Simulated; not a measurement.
## Run report: Al, geometry relaxation

Al (2 atoms in the cell), computed with DFT, PBEsol, PAW with the program's default frozen-core files, scalar-relativistic, no spin polarisation.

Its volume is 0.40 times that of the source entry. It belongs to a series of runs on one base structure; here: shape and atoms relaxed at 0.4 of the volume. Figures and captions count atoms from 1; the log counts them from 0 in places.

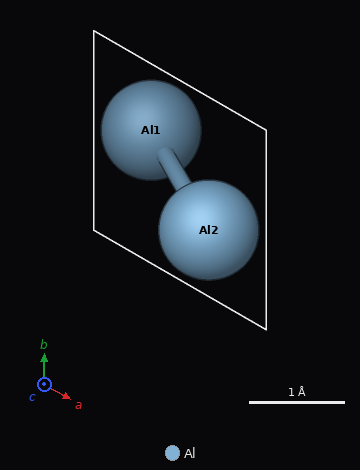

Fig. 1: The structure as given in the input (ball-and-stick view of the cell of the calculation, along the c axis; atoms are numbered from 1 in the order of the input). An atom can appear more than once, as a periodic image. Near neighbours in the periodic cell (some may lie outside the picture): Al has 12 Al at 2.09 to 2.10 Å.

Input file
```yaml
crystal:
  lattice:
    - [2.0999903813, 0.0, 0.0]
    - [-1.0499951906, 1.8186450179, 0.0]
    - [0.0, 0.0, 3.4162859929]
  atoms:
    - { symbol: Al, position: [0.3333333333, 0.6666666667, 0.25] }
    - { symbol: Al, position: [0.6666666667, 0.3333333333, 0.75] }
kpoints:
  mp_grid: { grid: [17, 17, 9] }
scf:
  occupations: { method: fermi_dirac, width: 0.05 }
hamiltonian:
  xc: pbesol
  pseudopotentials: { kind: paw }
output:
  forces: true
  stress: true
  write_density: true
  write_potential: true
  elf: true
  volumetric_format: npy
relax:
  f_tol: 0.005
  max_steps: 30
  cell: { stress_tol: 0.75, fix: [volume] }
```

Launched with:
```bash
dft run input.yaml --threads 1 --pin off --max-ram 2048MiB --backend cpu --events-out ev --progress --plain --runs-dir out
```

The program's output
```
Engine: dft, aarch64-unknown-linux-gnu
Pseudopotentials: kind: paw
Pseudopotential: Al, paw, valence charge 3, recommended cutoff 420 eV (normal), Al.paw
Functional definition: PBEsol
  exchange = pbesol_x
  correlation = pbesol_c
Crystal: 2 atoms, lattice volume = 13.047 Å³
Basis set: ecut = 420 eV, 251 PW (Γ), exchange–correlation on 30×30×48 points (8 copies of the dense FFT grid, shifted against one another)
Bands: 7, of which v1, the nominal top of the filled ones, is band 3 counted from 1 (2 counted from 0)
Symmetry: 24 space group operations
Space group: P63/mmc (ITA 194), of the structure as read, at distance tolerance 2.4e-5 Å
k-points: 165 of 2601
Non-local potential: Al, projectors of the file, l = 0: 2, l = 1: 2, l = 2: 1
PAW form: soft (Blöchl's): semilocal exchange-correlation on the pseudo side does not see the compensation charge
PAW frozen core: Al, regenerated for the run's functional, and the local potential with it (the file was generated under x = pbe(κ = 0.804, μ = 0.2195149727645171), c = pbe(β = 0.06672455060314922))
PAW one-centre angular grid: Al, 110 points (default); XC on 64 Gauss nodes
Initial density: superposition of atomic densities (neutral atoms: chi_scale 0, normalization atom), corrected by the library's trained network
Initial wavefunctions: pseudopotential atomic-orbital guess
Functional: x = pbesol(κ = 0.804, μ = 0.12345679012345678), c = pbesol(β = 0.046)
SCF iter   1: F=—  HF=-1035.838244 eV  |F-HF|=—  |Δ(HF+E_count)|=         —  Δρ=1.48e-2  dr2=1.65e-2  ethr=1.77e-3  ⟨swp⟩=7.1  Hψ=11815  notcnv=0
preconditioner: auto → none  [metal: Δε(μ)=0.023 eV  Ē_g=15.340 eV  σ=0.050 eV  W_gap=0.11  n_scr=2 (ndim 8)  ℏωp=25.2 eV  f_vac=0.000  D(μ)=0.53/eV (n_scr^D=2)  sad-step TF]
SCF iter   2: F=—  HF=-1035.815436 eV  |F-HF|=—  |Δ(HF+E_count)|=   2.28e-2  Δρ=8.66e-3  dr2=5.79e-3  ethr=2.76e-4  ⟨swp⟩=2.9  Hψ=3275  notcnv=0  defer=23
SCF iter   3: F=—  HF=-1035.807001 eV  |F-HF|=—  |Δ(HF+E_count)|=   8.43e-3  Δρ=5.64e-4  dr2=2.57e-5  ethr=9.66e-5  ⟨swp⟩=3.4  Hψ=2248  notcnv=0  defer=24
SCF iter   4: F=—  HF=-1035.807061 eV  |F-HF|=—  |Δ(HF+E_count)|=   5.95e-5  Δρ=1.09e-5  dr2=6.66e-9  ethr=4.29e-7  ⟨swp⟩=2.6  Hψ=1691  notcnv=0  defer=23
iter 5 did not close the SCF: its close was put off for the readings that it lacked (scf_convergence_deferred on its scf_iter line)
SCF iter   5: F=-1035.807061 eV  HF=-1035.807061 eV  |F-HF|=2.30e-10  |Δ(HF+E_count)|=   7.48e-7  Δρ=1.95e-6  dr2=2.40e-10  ethr=1.11e-10  ⟨swp⟩=4.0  Hψ=2380  notcnv=0  defer=23
SCF iter   6: F=-1035.807061 eV  HF=-1035.807061 eV  |F-HF|=3.41e-12  |Δ(HF+E_count)|=  1.57e-10  Δρ=2.83e-7  dr2=6.79e-12  ethr=4.00e-12  ⟨swp⟩=6.8  Hψ=5884  notcnv=0
SCF 1 converged in 6 iterations: F = -1035.807061 eV  dr2 = 6.79e-12
  greatest PAW one-centre occupation: 0.669 electrons in one spin orbital (limit 2), on the Al atom at site 1 (counted from 0), in its partial waves of l = 0
relax step   1: F+E_penalty+E_count = -1035.80706143 eV  Δ(F+E_penalty+E_count) = +0.000e0 eV  max|allowed force component| = 3.007e-17 eV/Å  Δτ_max = 0.0000 Å  P = +463.672 GPa  Ω = 13.047 Å³  fix = [volume]  reactions: volume +463.672 GPa  (6 SCF iters, accepted)
Initial density: handed on by an earlier stage of this run
Initial wavefunctions: those handed on with the density
iter 1 solved again at ethr=2.29e-8 eV; its pass at ethr=3.10e-3 eV (dr2=1.37e-6 eV) is discarded
SCF iter   1: F=—  HF=-1035.807380 eV  |F-HF|=—  |Δ(HF+E_count)|=         —  Δρ=1.46e-4  dr2=1.26e-6  ethr=2.29e-8  ⟨swp⟩=2.9  Hψ=12595  notcnv=0
preconditioner: auto → none  [metal: Δε(μ)=0.052 eV  Ē_g=15.317 eV  σ=0.050 eV  W_gap=0.24  n_scr=2 (ndim 8)  ℏωp=25.2 eV  f_vac=0.000  D(μ)=0.54/eV (n_scr^D=2)]
SCF iter   2: F=—  HF=-1035.807448 eV  |F-HF|=—  |Δ(HF+E_count)|=   6.75e-5  Δρ=6.60e-5  dr2=2.47e-7  ethr=2.09e-8  ⟨swp⟩=1.2  Hψ=1197  notcnv=0
SCF iter   3: F=-1035.807448 eV  HF=-1035.807448 eV  |F-HF|=1.78e-10  |Δ(HF+E_count)|=   1.27e-8  Δρ=4.07e-6  dr2=1.01e-9  ethr=3.33e-9  ⟨swp⟩=8.8  Hψ=5320  notcnv=0
SCF 2 converged in 3 iterations: F = -1035.807448 eV  dr2 = 1.01e-9
relax step   2: F+E_penalty+E_count = -1035.80744756 eV  Δ(F+E_penalty+E_count) = -3.861e-4 eV  max|allowed force component| = 7.401e-17 eV/Å  Δτ_max = 0.0000 Å  P = +463.628 GPa  Ω = 13.047 Å³  energy of the carried Pulay correction = -3.644e-6 eV  fix = [volume]  reactions: volume +463.628 GPa  (3 SCF iters, dr2 threshold 2.00e-7 eV, accepted)
iter 1 solved again at ethr=7.86e-9 eV; its pass at ethr=3.10e-3 eV (dr2=4.72e-7 eV) is discarded
SCF iter   1: F=—  HF=-1035.807445 eV  |F-HF|=—  |Δ(HF+E_count)|=         —  Δρ=8.81e-5  dr2=4.32e-7  ethr=7.86e-9  ⟨swp⟩=2.9  Hψ=12647  notcnv=0
preconditioner: auto → none  [metal: Δε(μ)=0.049 eV  Ē_g=15.315 eV  σ=0.050 eV  W_gap=0.23  n_scr=2 (ndim 8)  ℏωp=25.2 eV  f_vac=0.000  D(μ)=0.54/eV (n_scr^D=2)]
SCF iter   2: F=-1035.807511 eV  HF=-1035.807511 eV  |F-HF|=7.30e-9  |Δ(HF+E_count)|=   6.59e-5  Δρ=4.00e-5  dr2=8.81e-8  ethr=3.33e-9  ⟨swp⟩=7.0  Hψ=6169  notcnv=0
SCF 3 converged in 2 iterations: F = -1035.807511 eV  dr2 = 8.81e-8
relax step   3: F+E_penalty+E_count = -1035.80751066 eV  Δ(F+E_penalty+E_count) = -6.309e-5 eV  max|allowed force component| = 4.626e-17 eV/Å  Δτ_max = 0.0000 Å  P = +463.603 GPa  Ω = 13.047 Å³  energy of the carried Pulay correction = -5.840e-6 eV  fix = [volume]  reactions: volume +463.603 GPa  (2 SCF iters, dr2 threshold 2.00e-7 eV, accepted)
Initial wavefunctions: pseudopotential atomic-orbital guess (no wavefunctions were taken with the density)
iter 1 solved again at ethr=4.77e-9 eV; its pass at ethr=3.10e-3 eV (dr2=2.86e-7 eV) is discarded
SCF iter   1: F=—  HF=-1035.807459 eV  |F-HF|=—  |Δ(HF+E_count)|=         —  Δρ=3.98e-5  dr2=8.17e-8  ethr=4.77e-9  ⟨swp⟩=6.5  Hψ=17182  notcnv=0
SCF iter   2: F=—  HF=-1035.807525 eV  |F-HF|=—  |Δ(HF+E_count)|=   6.59e-5  Δρ=1.82e-5  dr2=1.87e-8  ethr=1.36e-9  ⟨swp⟩=2.1  Hψ=1721  notcnv=0
SCF iter   3: F=-1035.807525 eV  HF=-1035.807525 eV  |F-HF|=1.42e-10  |Δ(HF+E_count)|=  9.26e-10  Δρ=2.98e-6  dr2=5.57e-10  ethr=7.50e-11  ⟨swp⟩=11.6  Hψ=8288  notcnv=0
SCF 4 converged in 3 iterations: F = -1035.807525 eV  dr2 = 5.57e-10
relax step   4: F+E_penalty+E_count = -1035.80752509 eV  Δ(F+E_penalty+E_count) = -1.444e-5 eV  max|allowed force component| = 3.701e-17 eV/Å  Δτ_max = 0.0000 Å  P = +463.605 GPa  Ω = 13.047 Å³  fix = [volume]  reactions: volume +463.605 GPa  stress off target by 3.13e-2 GPa on what of the cell is left free  SCF on the basis re-selected at this cell (its energy is not comparable with the rows above)  (3 SCF iters)
```

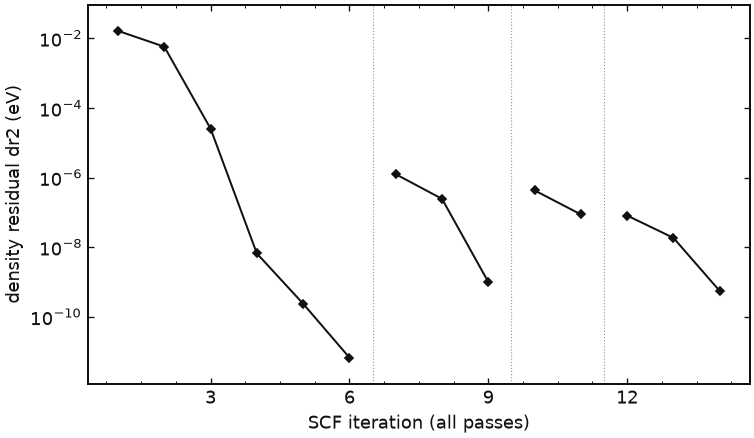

Fig. 2: Convergence of the self-consistent field: density residual dr2 against the SCF iteration. The dotted lines part the SCF passes of the relaxation: geometry steps, rejected trials and re-solves on a re-selected basis. The passes take 6, 3, 2 and 3 iterations.

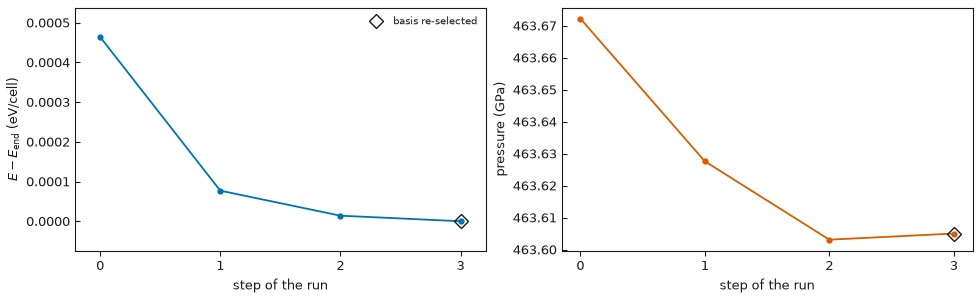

Fig. 3: Progress of the relaxation, step by step (the first geometry is step 0 here and step 1 in the log). No atom moves by more than 0.005 Å relative to the cell. The space group stays P6_3/mmc (No. 194). Over 2 geometry steps the energy falls by 0.5 meV per cell of the calculation. All forces vanish by symmetry, so only the cell relaxes. Pressure: 463.67 GPa at the start and 463.61 GPa at the end. A last SCF at the same geometry on a re-selected plane-wave basis shifts the energy by next to nothing (0.0 meV per cell of the calculation). (Atoms are counted from 1 in the order of the input.)

```
basis re-selected at this cell: Δ(F+E_penalty+E_count) = -1.444e-5 eV, ΔP = +0.002 GPa vs the last step (what re-selecting the basis moved, of the pressure what is left beyond the Pulay correction that the steps carried, after the strain that the cell walked since its last selection, with what the two solves' SCF thresholds leave and, on support functions, any second-order correction that the steps lacked; it is no measure of the basis error at this ecutwfc). This SCF's stress stands 3.13e-2 GPa from its target on what of the cell is left free (relax.cell.stress_tol is 7.50e-1 GPa) and its largest allowed force component is 3.70e-17 eV/Å (relax.f_tol is 5.00e-3 eV/Å): within both
SCF converged after 3 iterations
Free energy (F): -1035.807525 eV
Harris-Foulkes:  -1035.807525 eV  (|F-HF|=1.42e-10)
Internal energy: -1035.803047 eV  (E = F + TS)
E sigma→0 (E₀):  -1035.805286 eV
Entropy (-TS):   -0.004478 eV (-2.239 meV/atom)
Fermi energy:    21.543424 eV
--- Per-component energies (eV) ---
  E_band       = 86.519572
  E_kinetic    = 89.761088
  E_local      = 49.210676  (includes V_loc(G=0)·N_el)
  E_nonlocal   = 34.957040
  E_hartree    = 1.549970
  E_xc         = -94.260733
  E_vxc        = -77.180118  (∫ρ·V_xc dr)
  E_paw        = -916.743277  (= ΣΔE_a)
  E_vpaw       = -13.329039  (= ΣTr[D̂ρ^β])
  E_aug_tail   = -0.000012  (compensation charges beyond the density's cutoff)
  E_ewald      = -200.316077
  E_core_change = 0.038278  (= ΣΔE_core)
  E_smearing   = -0.004478  (= −TS)
  E_closure    = -0.000000  (closes the sum)
  Σ components = -1035.807525   (vs F -1035.807525, Δ=0.00e0)
--- Forces (eV/Å), atoms counted from 1 ---
  atom   1  Al     0.00000000     0.00000000     0.00000000
  atom   2  Al    -0.00000000     0.00000000     0.00000000
  max |Σ_I F_I| component: 9.25e-18 eV/Å
--- Stress (GPa, compression-positive) ---
      463.620672      -0.000000       0.000000
       -0.000000     463.620672       0.000000
        0.000000       0.000000     463.573690
  P = ⅓ Tr σ = 463.6050 GPa (4636.050 kbar)
--- Band table (eV; the first three rows and the last of 165) ---
  k-point 0: bands = ["3.1480", "13.5592", "15.9859", "38.3726", "38.3726", "39.7698", "41.1363"]
  k-point 1: bands = ["3.3043", "12.2024", "17.5500", "38.4116", "38.4116", "38.7481", "40.9890"]
  k-point 2: bands = ["3.7702", "10.2770", "20.1013", "36.0387", "38.5366", "38.5366", "40.5994"]
  k-point 164: bands = ["16.6650", "17.1900", "18.1012", "18.3446", "23.1388", "23.5027", "37.4247"]
--- Relaxed structure (3 steps of the walk, 3 accepted, 1 SCFs on fresh bases) ---
  F+E_penalty+E_count = -1035.80752509 eV   max|allowed force component| = 3.701e-17 eV/Å   (the final SCF, on the basis selected at the relaxed cell)
  cell:  # Å, volume = 13.0473 Å³
    - [2.102284669785972, -2.8899064580874623e-11, 0.0]
    - [-1.0511423348679587, 1.820631930035681, 0.0]
    - [0.0, 0.0, 3.408833463895204]
  atoms:
    - { symbol: Al, position: [0.3333333333333333, 0.6666666666666666, 0.25] }
    - { symbol: Al, position: [0.6666666666666666, 0.3333333333333333, 0.75] }
```

File v_z.tsv
```
# z_ang	v_es[eV]	v_tot[eV]
# format = dft-planar-average/11
# xc	pbesol
# density_cutoff_ev	1680
# datasets	Al=:simpson_from_first_knot:soft:shift=-732380
# lattice	2.102284670	-0.000000000	0.000000000
# lattice	-1.051142335	1.820631930	0.000000000
# lattice	0.000000000	0.000000000	3.408833464
# sites	2
# site	13	0.000000000	1.213754620	0.852208366
# site	13	1.051142335	0.606877310	2.556625098
0.000000	1.045483e1	-2.720743e0
0.142035	9.806838e0	-3.374660e0
0.284069	8.528199e0	-4.717760e0
0.426104	7.635305e0	-5.984253e0
0.568139	7.314810e0	-6.804185e0
0.710174	7.255741e0	-7.174275e0
0.852208	7.250762e0	-7.305899e0
0.994243	7.255741e0	-7.174275e0
1.136278	7.314810e0	-6.804185e0
1.278313	7.635305e0	-5.984253e0
1.420347	8.528199e0	-4.717760e0
1.562382	9.806838e0	-3.374660e0
1.704417	1.045483e1	-2.720743e0
1.846451	9.806838e0	-3.374660e0
1.988486	8.528199e0	-4.717760e0
2.130521	7.635305e0	-5.984253e0
2.272556	7.314810e0	-6.804185e0
2.414590	7.255741e0	-7.174275e0
2.556625	7.250762e0	-7.305899e0
2.698660	7.255741e0	-7.174275e0
2.840695	7.314810e0	-6.804185e0
2.982729	7.635305e0	-5.984253e0
3.124764	8.528199e0	-4.717760e0
3.266799	9.806838e0	-3.374660e0
```

Trajectory as extended XYZ (Å, eV, eV/Å), 4 frames, from step=1 to step=4
```
2
Lattice="2.1000 0.0000 0.0000 -1.0500 1.8186 0.0000 0.0000 0.0000 3.4163" Properties=species:S:1:pos:R:3:forces:R:3 step=1 energy=-1035.80706 pressure_GPa=463.67
Al    0.0000    1.2124    0.8541    0.0000   0.0000   0.0000
Al    1.0500    0.6062    2.5622    0.0000   0.0000   0.0000
2
Lattice="2.1014 0.0000 0.0000 -1.0507 1.8199 0.0000 0.0000 0.0000 3.4116" Properties=species:S:1:pos:R:3:forces:R:3 step=2 energy=-1035.80745 pressure_GPa=463.63
Al    0.0000    1.2133    0.8529    0.0000   0.0000   0.0000
Al    1.0507    0.6066    2.5587    0.0000   0.0000   0.0000
2
Lattice="2.1023 0.0000 0.0000 -1.0511 1.8206 0.0000 0.0000 0.0000 3.4088" Properties=species:S:1:pos:R:3:forces:R:3 step=3 energy=-1035.80751 pressure_GPa=463.60
Al    0.0000    1.2138    0.8522    0.0000   0.0000   0.0000
Al    1.0511    0.6069    2.5566    0.0000   0.0000   0.0000
2
Lattice="2.1023 0.0000 0.0000 -1.0511 1.8206 0.0000 0.0000 0.0000 3.4088" Properties=species:S:1:pos:R:3:forces:R:3 step=4 energy=-1035.80752 pressure_GPa=463.61
Al    0.0000    1.2138    0.8522    0.0000   0.0000   0.0000
Al    1.0511    0.6069    2.5566    0.0000   0.0000   0.0000
```

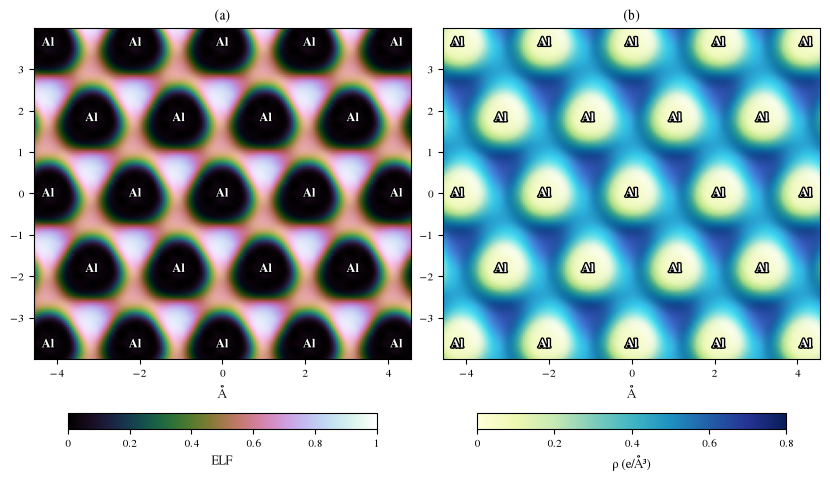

Fig. 4: (a) electron localisation function; (b) valence pseudo-density on the (001) plane of the conventional cell. The section cuts through Al sites. Al–Al (2.10 Å): the density is about 0.56 e/Å³ at the midpoint, a local maximum along the line; the ELF is about 0.60 at the midpoint, which marks nearly free electrons, as in a simple metal. Away from the nuclei the density in this plane falls to 0.48 e/Å³ at its lowest. In a PAW calculation such maps are meaningful between the atoms, not at the nuclei.

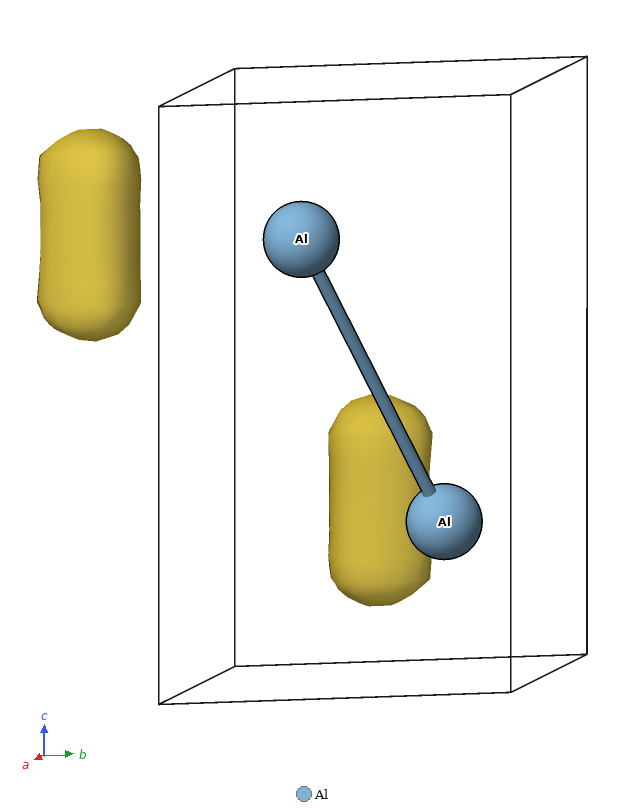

Fig. 5: Isosurface of the ELF at 0.75 (yellow), seen slightly off an axis. Core shells and regions of very low density are left out. Sticks mark near contacts. The outline is the cell set on symmetry axes. Profiles from the grid: Al–Al (2.09 Å): the ELF is about 0.55 at the midpoint, which marks metallic bonding.

Results in brief

| quantity | value |
| --- | --- |
| outcome | converged |
| space group (tolerance 0.01 Å) | P6₃/mmc (194) |
| electrons treated | 6 |
| free energy | −1035.8075 eV |
| Fermi energy | 21.543 eV |
| pressure | 463.61 GPa |
| final volume | 13.05 Å³ |
| largest force (length of the vector) at the end | under 0.001 eV/Å |
| final cell | a = 2.102 Å, b = 2.102 Å, c = 3.409 Å, α = 90.00°, β = 90.00°, γ = 120.00° |
| hardware | 1 thread of Arm Neoverse V1, 112 GiB of memory available, shared host |
| wall time | 6.1 s |
| peak memory | 0.28 GiB |

Remarks

The cell is under a pressure of 464 GPa at this level, so it is not at its volume of zero pressure.
